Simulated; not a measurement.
# Dielectric response of KF (110) films, part 2 of 5

How well do thin rocksalt KF (110) films screen a perpendicular field?

Plane-wave DFT, PBE, built-in PAW (set soft_1); PAW set soft_1 (the session's first sound run).

So far. Step 2 (Relaxing the film, 10 atoms, units 5): The gap is 4.60 eV, with the valence edge 5.55 eV and the conduction edge 0.96 eV under the upper vacuum level.

### 3. Single point on the relaxed film, 10 atoms, units 5

The film was relaxed beforehand; a single point on the relaxed positions gives its levels and potential.

The input, input.yaml:

```yaml
crystal:
  lattice:
    - [3.78302128, 0.0, 0.0]
    - [0.0, 5.35, 0.0]
    - [0.0, 0.0, 25.5660425587]
  atoms:
    - { symbol: K, position: [0.5, 0.5, 0.3520282804] }
    - { symbol: F, position: [0.5, 0.0, 0.3534465788] }
    - { symbol: K, position: [0.0, 0.0, 0.4231454713] }
    - { symbol: F, position: [0.0, 0.5, 0.4222280238] }
    - { symbol: K, position: [0.5, 0.5, 0.5000000011] }
    - { symbol: F, position: [0.5, 0.0, 0.4999999983] }
    - { symbol: K, position: [0.0, 0.0, 0.5768545263] }
    - { symbol: F, position: [0.0, 0.5, 0.5777719769] }
    - { symbol: K, position: [0.5, 0.5, 0.6479717221] }
    - { symbol: F, position: [0.5, 0.0, 0.646553421] }
kpoints:
  mp_grid: { grid: [8, 6, 1] }
hamiltonian:
  xc: pbe
  pseudopotentials: { kind: paw, paw: { folder: soft_1 } }
scf:
  occupations: { method: fixed }
  convergence: { dr2_threshold: 1.0e-09 }
efield:
  axis: 3
  dipole_correction: true
  ramp_position: 0.97
  ramp_width: 0.06
output:
  eigenvalues: true
  write_potential: true
  write_density: true
  volumetric_format: npy
```

On the command line:

```console
> dft run input.yaml --threads 4 --pin off --max-ram 8192MiB --backend cpu --events-out ev --progress --plain --runs-dir out
```

Numbers of over 12 decimals in the logs are rounded to 6 here.

The program printed:

```text
[...]
Crystal: 10 atoms, lattice volume = 517.435 Å³
Basis set: ecut = 420 eV, 10061 PW (Γ)
Bands: 50, of which v1, the nominal top of the filled ones, is band 40 counted from 1 (39 counted from 0)
Symmetry: 4 space group operations
k-points: 20 of 48
[...]
SCF iter   1: F=—  HF=-11751.042794 eV  |F-HF|=—  |Δ(HF+E_count)|=         —  Δρ=6.23e-2  dr2=2.33e1  ethr=3.10e-3  p=0.000 e·Å  D=5.66e-15 V/Å  ΔV_dip=-0.00 eV  dr2_dipole=9.77e-10  V_vac-E_F(+/−)=13.30/13.30 eV  ⟨swp⟩=6.7  Hψ=3707  notcnv=0  defer=149
[...]
SCF iter  11: F=-11743.014952 eV  HF=-11743.014952 eV  |F-HF|=1.80e-10  |Δ(HF+E_count)|=   2.40e-9  Δρ=3.54e-7  dr2=4.15e-10  ethr=1.25e-12  p=0.000 e·Å  D=2.21e-8 V/Å  ΔV_dip=-0.00 eV  dr2_dipole=2.99e-16  V_vac-E_F(+/−)=5.55/5.55 eV  ⟨swp⟩=22.4  Hψ=5240  notcnv=0
SCF 1 converged in 11 iterations: F = -11743.014952 eV  dr2 = 4.15e-10
[...]
SCF converged after 11 iterations
Free energy (F): -11743.014952 eV
[...]
Internal energy: -11743.014952 eV  (E = F + TS)
E sigma→0 (E₀):  -11743.014952 eV
Fermi energy:    -2.743969 eV
Dipole field:    D = 0.000000 V/Å  (p = 0.000000 e·Å, saw-weighted, corrected)
Work function:   Φ+ = 5.5538 eV   Φ− = 5.5538 eV
[...]
--- Band table (eV; the first three rows and the last of 20) ---
  k-point 0: bands = [... 36 lower, -2.9138, -2.9030, -2.7663, -2.7440, 1.8511, 1.9407, 2.8881, 3.4455, ... 6 higher]
  k-point 1: bands = [... 36 lower, -2.9926, -2.9072, -2.7721, -2.7497, 2.0096, 2.0858, 3.0463, 3.6078, ... 6 higher]
  k-point 2: bands = [... 36 lower, -2.9998, -2.9181, -2.7835, -2.7610, 2.4242, 2.4765, 3.4879, 3.9582, ... 6 higher]
  k-point 19: bands = [... 36 lower, -3.0471, -3.0067, -2.8908, -2.8849, 4.6380, 4.6405, 5.2875, 5.3657, ... 6 higher]
```

Run time: 19 s. Hardware: 4 threads of Arm Neoverse V1, shared host; peak memory 1.1 GiB; 75 s of CPU time.

The column dr2 measures how far the density is from self-consistency, as an energy; F and HF (Harris–Foulkes) agree once it is small.

This step gave:

```yaml
dipole_along_the_normal: 2.17e-8 e·Å
electron_affinity_upper_face: 0.9588 eV
```

Running mean over 1.892 Å of the planar mean; the ramp of the sawtooth is left out. Electron's electrostatic potential energy less the highest filled level against z:

```tsv
z (Å)	electron's electrostatic potential energy less the highest filled level (eV)
3	5.55
4	5.55
5	5.55
6	5.55
7	5.47
8	3.43
9	0.817
10	0.342
11	0.757
12	0.994
13	0.750
14	0.999
15	0.618
16	0.448
17	1.38
18	4.90
19	5.53
20	5.55
21	5.55
22	5.55
```

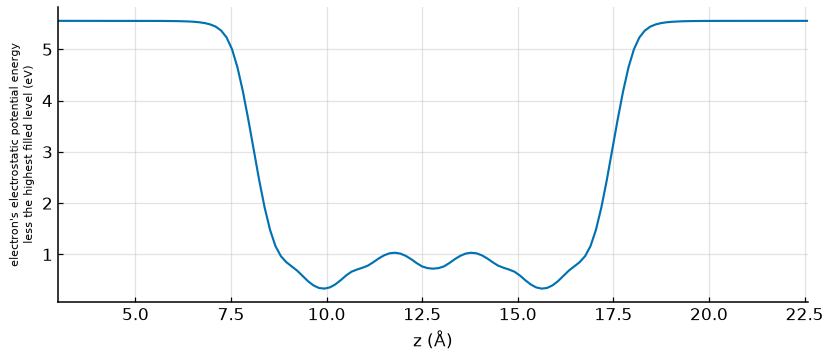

Electron's electrostatic potential energy less the highest filled level, plotted against z.

The gap is 4.60 eV, with the valence edge 5.55 eV and the conduction edge 0.96 eV under the upper vacuum level.

### 4. Single point, 10 atoms, units 5, field 0.05 V/Å

A sawtooth potential applies the field, turning back in the middle of the vacuum. With the dipole correction the typed value is the field outside the slab. The induced dipole is small, so the SCF threshold is tight.

Edit input.yaml of step 3 so:

```diff
@@ -23,3 +23,3 @@
   occupations: { method: fixed }
-  convergence: { dr2_threshold: 1.0e-09 }
+  convergence: { dr2_threshold: 1.0e-10 }
 efield:
@@ -29,4 +29,4 @@
   ramp_width: 0.06
+  amplitude: 0.05
 output:
-  eigenvalues: true
   write_potential: true
```

The program printed:

```text
[...]
Crystal: 10 atoms, lattice volume = 517.435 Å³
Basis set: ecut = 420 eV, 10061 PW (Γ)
Bands: 50, of which v1, the nominal top of the filled ones, is band 40 counted from 1 (39 counted from 0)
Symmetry: 4 space group operations
k-points: 20 of 48
[...]
SCF iter   1: F=—  HF=-11751.044102 eV  |F-HF|=—  |Δ(HF+E_count)|=         —  Δρ=6.23e-2  dr2=2.33e1  ethr=3.10e-3  p=0.059 e·Å  D=2.07e-2 V/Å  ΔV_dip=-0.53 eV  dr2_dipole=5.68e-4  V_vac-E_F(+/−)=13.60/12.97 eV  ⟨swp⟩=6.7  Hψ=3650  notcnv=0  defer=149
[...]
SCF iter  12: F=-11743.015657 eV  HF=-11743.015657 eV  |F-HF|=1.64e-11  |Δ(HF+E_count)|=  5.98e-10  Δρ=1.37e-7  dr2=4.41e-11  ethr=1.00e-12  p=0.028 e·Å  D=9.87e-3 V/Å  ΔV_dip=-0.25 eV  dr2_dipole=7.71e-16  V_vac-E_F(+/−)=5.91/5.00 eV  ⟨swp⟩=22.4  Hψ=5303  notcnv=0
SCF 1 converged in 12 iterations: F = -11743.015657 eV  dr2 = 4.41e-11
[...]
SCF converged after 12 iterations
[...]
Free energy (F): -11743.015657 eV
[...]
Internal energy: -11743.015657 eV  (E = F + TS)
E sigma→0 (E₀):  -11743.015657 eV
Fermi energy:    -2.662598 eV
Dipole field:    D = 0.009868 V/Å  (p = 0.028219 e·Å, saw-weighted, corrected)
Work function:   not extracted (applied field tilts the vacuum); planar V_es + V_field profile in the machine report
[...]
--- Band table (eV; the first three rows and the last of 20) ---
  k-point 0: bands = [... 36 lower, -2.8475, -2.8472, -2.8202, -2.6626, 1.7225, 2.0611, 2.7778, 3.4246, ... 6 higher]
  k-point 1: bands = [... 36 lower, -2.9169, -2.8532, -2.8508, -2.6683, 1.8740, 2.2137, 2.9327, 3.6159, ... 6 higher]
  k-point 2: bands = [... 36 lower, -3.0557, -2.8646, -2.8606, -2.6797, 2.2783, 2.6160, 3.3637, 4.0159, ... 6 higher]
  k-point 19: bands = [... 36 lower, -3.1184, -2.9822, -2.9346, -2.7936, 4.4984, 4.7786, 5.1715, 5.2748, ... 6 higher]
```

Elapsed: 20 s, on 4 threads; peak memory 1.1 GiB; 79 s of CPU time.

This step gave:

| Item | Value |
| --- | --- |
| gap on the k-mesh | 4.385 eV |
| dipole along the normal | 0.02822 e·Å |

The dipole is 0.0282 e·Å, and the gap on the mesh 4.385 eV.

### 5. Single point, 10 atoms, units 5, field -0.05 V/Å

Edit input.yaml of step 4 so:

```diff
@@ -29,3 +29,3 @@
   ramp_width: 0.06
-  amplitude: 0.05
+  amplitude: -0.05
 output:
```

The program printed:

```text
[...]
Crystal: 10 atoms, lattice volume = 517.435 Å³
Basis set: ecut = 420 eV, 10061 PW (Γ)
Bands: 50, of which v1, the nominal top of the filled ones, is band 40 counted from 1 (39 counted from 0)
Symmetry: 4 space group operations
k-points: 20 of 48
[...]
k-point 0: bands = [... 36 lower, -2.8475, -2.8472, -2.8202, -2.6626, 1.7225, 2.0611, 2.7778, 3.4246, ... 6 higher]
  k-point 1: bands = [... 36 lower, -2.9169, -2.8532, -2.8508, -2.6683, 1.8740, 2.2137, 2.9327, 3.6159, ... 6 higher]
  k-point 2: bands = [... 36 lower, -3.0557, -2.8646, -2.8606, -2.6797, 2.2783, 2.6160, 3.3637, 4.0159, ... 6 higher]
  k-point 19: bands = [... 36 lower, -3.1184, -2.9822, -2.9346, -2.7936, 4.4984, 4.7786, 5.1715, 5.2748, ... 6 higher]
[key lines of the parts left out:]
SCF converged after 12 iterations
Free energy (F): -11743.015657 eV
Fermi energy:    -2.662598 eV
Dipole field:    D = -0.009868 V/Å  (p = -0.028219 e·Å, saw-weighted, corrected)
```

Run time: 20 s. Hardware: 4 threads; peak memory 1.1 GiB; 79 s of CPU time.

The dipole is -0.0282 e·Å, and the gap on the mesh 4.385 eV.

### 6. Response with the atoms held, 10 atoms, units 5

This step: plane-wave DFT, PBE, built-in PAW (set soft_1); response to a field along the normal, atoms held; PAW set soft_1.

The two fields give this film's response with the atoms held: the electronic part.

This step gave:

| Quantity | Value |
| --- | --- |
| equivalent conductor thickness p/(ε₀AE) | 5.046 Å |
| distance between the outer atoms | 7.566 Å |
| thickness | 9.458 Å |

Local field over the applied field, running mean. From the potentials at -0.05 and 0.05 V/Å; running mean over 1.892 Å, taken twice. The local field over applied field by z:

```tsv
z (Å)	local field over applied field
6	0.986
8	0.714
10	0.471
12	0.514
14	0.511
16	0.476
18	0.811
20	0.994
```

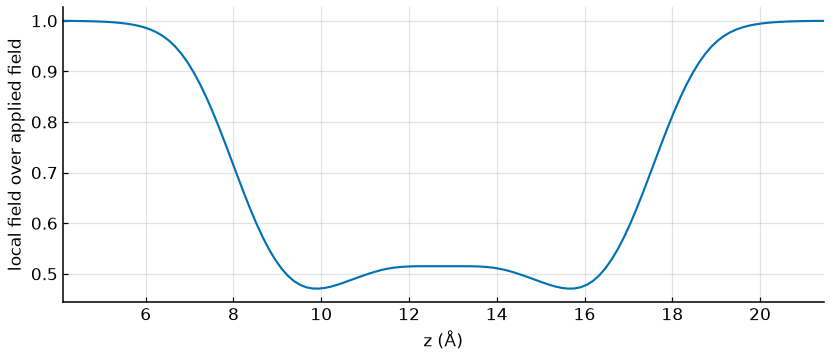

Local field over applied field against z.

The induced electron density oscillates, so the rows of the table below give means over windows of 1.99 Å about each position, cut where the curve ends. Its maxima inside the range that stand out by 2 % of the span (Å: e/Å³ per V/Å): 8.2: 0.00294, 9.1: 3.1e-4, 10.2: 0.00126, 12.2: 0.00192, 14.2: 0.00189, 16.0: 0.00155, 16.6: -1.9e-4. Its minima: 8.9: 1.9e-4, 9.5: -0.00155, 11.4: -0.00189, 13.4: -0.00192, 15.3: -0.00126, 16.5: -3.1e-4, 17.3: -0.00294.

Electrons, planar mean, per unit field. Table of induced electron density by z; means over each step:

```tsv
z (Å)	induced electron density (e/Å³ per V/Å)
5.11	1.6e-5
7.10	7.9e-4
9.09	5.4e-4
11.08	-1.5e-4
13.07	3.9e-6
15.06	3.3e-4
17.05	-0.00125
19.04	-2.7e-4
21.03	-6.2e-6
```

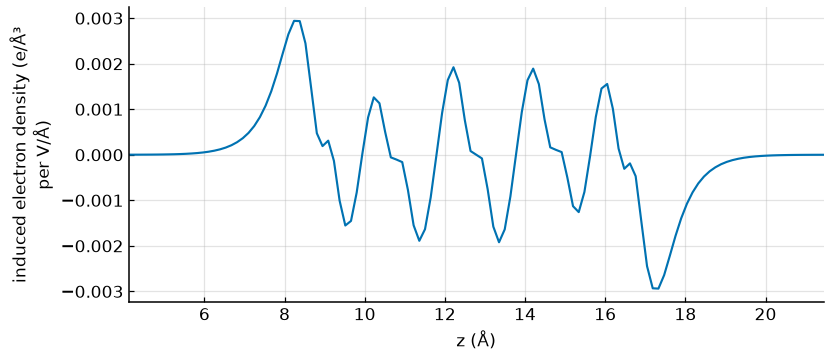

Induced electron density against z.

By hand: between -0.05 and 0.05 V/Å the dipole changes by 0.05644 e·Å, a slope of 0.5644 e·Å²/V. A perfect conductor of thickness t has p = ε₀AEt, so t = 180.95 × 0.5644 / 20.239 = 5.05 Å (e/ε₀ = 180.95 V·Å, A in Å²).

The induced dipole is that of a conductor 5.05 Å thick.

### 7. Field on, atoms free, 10 atoms, field 0.05 V/Å

This step: plane-wave DFT, PBE, built-in PAW (set soft_1); PAW set soft_1.

Now the atoms may follow the field. A weak field makes forces of meV/Å to tens of meV/Å, so the force tolerance is set well below the usual one.

Edit input.yaml of step 5 so:

```diff
@@ -29,3 +29,6 @@
   ramp_width: 0.06
-  amplitude: -0.05
+  amplitude: 0.05
+relax:
+  f_tol: 0.0006
+  max_steps: 70
 output:
```

The program printed:

```text
[...]
Crystal: 10 atoms, lattice volume = 517.435 Å³
Basis set: ecut = 420 eV, 10061 PW (Γ), exchange–correlation on 54×72×360 points (8 copies of the dense FFT grid, shifted against one another)
Bands: 50, of which v1, the nominal top of the filled ones, is band 40 counted from 1 (39 counted from 0)
Symmetry: 4 space group operations
k-points: 20 of 48
[...]
SCF iter   1: F=—  HF=-11751.045437 eV  |F-HF|=—  |Δ(HF+E_count)|=         —  Δρ=6.23e-2  dr2=2.33e1  ethr=3.10e-3  p=0.059 e·Å  D=2.07e-2 V/Å  ΔV_dip=-0.53 eV  dr2_dipole=5.68e-4  V_vac-E_F(+/−)=13.60/12.97 eV  ⟨swp⟩=6.7  Hψ=3645  notcnv=0  defer=149
[...]
SCF iter  12: F=-11743.015203 eV  HF=-11743.015203 eV  |F-HF|=2.73e-11  |Δ(HF+E_count)|=  7.22e-10  Δρ=1.36e-7  dr2=4.29e-11  ethr=1.00e-12  p=0.028 e·Å  D=9.87e-3 V/Å  ΔV_dip=-0.25 eV  dr2_dipole=5.71e-15  V_vac-E_F(+/−)=5.91/5.00 eV  ⟨swp⟩=4.0  Hψ=5026  notcnv=0
SCF 1 converged in 12 iterations: F = -11743.015203 eV  dr2 = 4.29e-11
[...]
relax step   1: F+E_penalty+E_count = -11743.01520333 eV  Δ(F+E_penalty+E_count) = +0.000e0 eV  max|allowed force component| = 3.092e-2 eV/Å  Δτ_max = 0.0000 Å  (12 SCF iters, accepted)
[...]
SCF iter   9: F=-11743.014319 eV  HF=-11743.014319 eV  |F-HF|=1.82e-11  |Δ(HF+E_count)|=  3.75e-10  Δρ=1.32e-7  dr2=2.44e-11  ethr=1.00e-12  p=0.088 e·Å  D=3.08e-2 V/Å  ΔV_dip=-0.79 eV  dr2_dipole=7.69e-14  V_vac-E_F(+/−)=5.67/5.29 eV  ⟨swp⟩=6.0  Hψ=4391  notcnv=0
SCF 2 converged in 9 iterations: F = -11743.014319 eV  dr2 = 2.44e-11
relax step   2: F+E_penalty+E_count = -11743.01431902 eV  Δ(F+E_penalty+E_count) = +8.843e-4 eV  max|allowed force component| = 4.815e-2 eV/Å  Δτ_max = 0.0221 Å  (9 SCF iters, rejected (line search))
SCF iter   1: F=—  HF=-11743.016947 eV  |F-HF|=—  |Δ(HF+E_count)|=         —  Δρ=3.89e-4  dr2=2.05e-3  ethr=2.84e-5  p=0.088 e·Å  D=3.08e-2 V/Å  ΔV_dip=-0.79 eV  dr2_dipole=7.51e-4  V_vac-E_F(+/−)=5.67/5.29 eV  ⟨swp⟩=4.3  Hψ=1784  notcnv=0  defer=160
[...]
SCF iter   9: F=-11743.015797 eV  HF=-11743.015797 eV  |F-HF|=2.73e-11  |Δ(HF+E_count)|=  1.26e-10  Δρ=9.32e-8  dr2=1.31e-11  ethr=1.00e-12  p=0.052 e·Å  D=1.81e-2 V/Å  ΔV_dip=-0.46 eV  dr2_dipole=5.96e-14  V_vac-E_F(+/−)=5.87/5.17 eV  ⟨swp⟩=6.0  Hψ=4291  notcnv=0
SCF 3 converged in 9 iterations: F = -11743.015797 eV  dr2 = 1.31e-11
relax step   3: F+E_penalty+E_count = -11743.01579714 eV  Δ(F+E_penalty+E_count) = -5.938e-4 eV  max|allowed force component| = 1.478e-3 eV/Å  Δτ_max = 0.0079 Å  (9 SCF iters, accepted)
[...]
relax step   4: F+E_penalty+E_count = -11743.01442413 eV  Δ(F+E_penalty+E_count) = +1.373e-3 eV  max|allowed force component| = 6.026e-2 eV/Å  Δτ_max = 0.0158 Å  (9 SCF iters, rejected (line search))
SCF iter   1: F=—  HF=-11743.016596 eV  |F-HF|=—  |Δ(HF+E_count)|=         —  Δρ=2.97e-4  dr2=1.28e-3  ethr=1.56e-5  p=0.073 e·Å  D=2.56e-2 V/Å  ΔV_dip=-0.65 eV  dr2_dipole=2.94e-4  V_vac-E_F(+/−)=5.77/5.26 eV  ⟨swp⟩=4.2  Hψ=2003  notcnv=0  defer=160
[...]
SCF iter   8: F=-11743.015798 eV  HF=-11743.015798 eV  |F-HF|=8.19e-11  |Δ(HF+E_count)|=  6.86e-10  Δρ=1.97e-7  dr2=9.74e-11  ethr=1.00e-12  p=0.052 e·Å  D=1.82e-2 V/Å  ΔV_dip=-0.46 eV  dr2_dipole=5.32e-13  V_vac-E_F(+/−)=5.87/5.17 eV  ⟨swp⟩=4.0  Hψ=5070  notcnv=0
SCF 5 converged in 8 iterations: F = -11743.015798 eV  dr2 = 9.74e-11
relax step   5: F+E_penalty+E_count = -11743.01579810 eV  Δ(F+E_penalty+E_count) = -9.551e-7 eV  max|allowed force component| = 1.339e-4 eV/Å  Δτ_max = 0.0006 Å  (8 SCF iters, accepted)
NSCF: frozen V_eff on 20 k-points
[...]
SCF converged after 8 iterations
[...]
Free energy (F): -11743.015798 eV
[...]
Internal energy: -11743.015798 eV  (E = F + TS)
E sigma→0 (E₀):  -11743.015798 eV
Fermi energy:    -2.730801 eV
Dipole field:    D = 0.018169 V/Å  (p = 0.051955 e·Å, saw-weighted, corrected)
Work function:   not extracted (applied field tilts the vacuum); planar V_es + V_field profile in the machine report
[...]
--- Forces (eV/Å), atoms counted from 1 ---
  atom   1  K      0.00000000     0.00000000    -0.00005842
  atom   2  F      0.00000000     0.00000000    -0.00002194
  atom   3  K      0.00000000     0.00000000     0.00003405
  atom   4  F      0.00000000     0.00000000     0.00008625
  atom   5  K      0.00000000     0.00000000    -0.00013316
  atom   6  F      0.00000000     0.00000000    -0.00000161
  atom   7  K      0.00000000     0.00000000    -0.00001728
  atom   8  F      0.00000000     0.00000000     0.00011941
  atom   9  K      0.00000000     0.00000000    -0.00006789
  atom  10  F      0.00000000     0.00000000     0.00006839
  max |Σ_I F_I| component: 7.81e-6 eV/Å
--- Band table (eV; the first three rows and the last of 20) ---
  k-point 0: bands = [... 36 lower, -2.8980, -2.8898, -2.7812, -2.7308, 1.8088, 1.9779, 2.8512, 3.4326, ... 6 higher]
  k-point 1: bands = [... 36 lower, -2.9865, -2.9019, -2.7869, -2.7365, 1.9630, 2.1275, 3.0081, 3.6194, ... 6 higher]
  k-point 2: bands = [... 36 lower, -3.0067, -2.9125, -2.7983, -2.7479, 2.3711, 2.5254, 3.4443, 4.0087, ... 6 higher]
  k-point 19: bands = [... 36 lower, -3.0596, -2.9955, -2.9155, -2.8616, 4.5871, 4.6924, 5.2508, 5.3578, ... 6 higher]
--- Relaxed structure (5 steps of the walk, 3 accepted, 0 SCFs on fresh bases) ---
  F+E_penalty+E_count = -11743.01579810 eV   max|allowed force component| = 1.339e-4 eV/Å
  atoms:
    - { symbol: K, position: [0.500000, 0.500000, 0.352289] }
    - { symbol: F, position: [0.500000, 0.0, 0.353129] }
    - { symbol: K, position: [0.0, 0.0, 0.423095] }
    - { symbol: F, position: [0.0, 0.500000, 0.422241] }
    - { symbol: K, position: [0.500000, 0.500000, 0.500259] }
    - { symbol: F, position: [0.500000, 0.0, 0.499741] }
    - { symbol: K, position: [0.0, 0.0, 0.576887] }
    - { symbol: F, position: [0.0, 0.500000, 0.577805] }
    - { symbol: K, position: [0.500000, 0.500000, 0.648260] }
    - { symbol: F, position: [0.500000, 0.0, 0.646294] }
```

Wall time 59 s (4 threads); peak memory 1 GiB.

Step by step:

```tsv
step	energy less that of the first step (eV)	largest force component (eV/Å)
1	0.0000	0.0309
2	0.0009	0.0481
3	-0.0006	0.0015
4	0.0008	0.0603
5	-0.0006	0.0001
```

Relaxation steps 2, 4 were tried and not accepted.

Forces are held to the 4 operations that the run works with; a distortion that breaks them can't arise in this run.

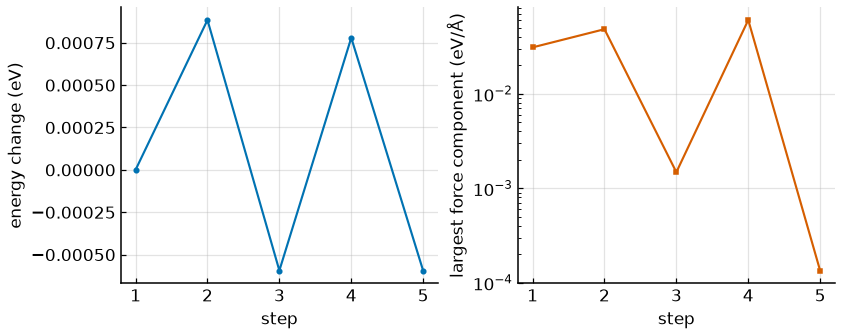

Energy and largest force along the relaxation.

The relaxed structure:

```xyz
10
Lattice="3.7830 0.0000 0.0000 0.0000 5.3500 0.0000 0.0000 0.0000 25.5660" Properties=species:S:1:pos:R:3
K     1.8915    2.6750    9.0066
F     1.8915    0.0000    9.0281
K     0.0000    0.0000   10.8169
F     0.0000    2.6750   10.7950
K     1.8915    2.6750   12.7897
F     1.8915    0.0000   12.7764
K     0.0000    0.0000   14.7487
F     0.0000    2.6750   14.7722
K     1.8915    2.6750   16.5734
F     1.8915    0.0000   16.5232
```

Numbers from this step:

```yaml
gap_on_the_k_mesh: 4.540 eV
dipole_along_the_normal: 0.05196 e·Å
```

The relaxation took 5 steps and lowered the energy by 5.9e-4 eV; the largest force on the free atoms ends at 1.3e-4 eV/Å.

The dipole is 0.0520 e·Å, and the gap on the mesh 4.540 eV.

[end of part 2 of 5]

[Logs are printed without paths, hosts, clocks, repeated set-up lines and the standing remarks that a program may print on its own settings, such as how far it seeks lower states.]

[Hosts, paths, dates, database ids (printed as entryN), source tags and the programs' standing remarks are cut or masked in the printed files.]

[Maps of the electrostatic potential energy from the program leave out the sawtooth potential of an applied field or a dipole correction, so their vacuum need not be flat; planar profiles and work functions include it.]
